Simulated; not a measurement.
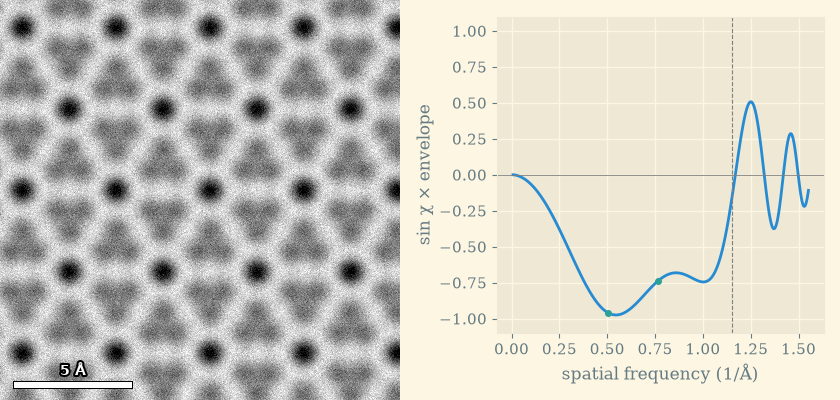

Phase-contrast TEM-like image of Pd (Pm-3n, No. 223) along [111]. Simulated in the weak-phase-object approximation with neutral-atom potentials: 300 kV, Cs = 40 µm, defocus −106 Å (negative is underfocus), defocus spread 12 Å, aperture 1.15 1/Å. Shot noise was added. Structure: the geometry relaxed with the program, DFT, LDA (PW92), plane waves (420 eV) with PAW, scalar-relativistic; the starting structure was generated, so it need not be a known form of this composition.

The plot gives the contrast transfer function, the aperture (dashed) and the crystal's spatial frequencies that carry visible contrast (dots).

What point resolution do these settings give, and which lattice spacings pass?

About 0.9 Å (0.66 |Cs|^(1/4) λ^(3/4) with λ = 0.0197 Å). The spacings that carry visible contrast are {211} at 1.99 Å, {321} at 1.30 Å.

Do the atom columns appear dark or bright, and why?

Dark. With positive Cs and underfocus sin χ is negative over the pass band, so the strongest columns (Pd) come out darker than the background.

The run behind this (8 atoms in its input) needed 56 s of wall time on 2 threads (processor not recorded). The program was a development build.
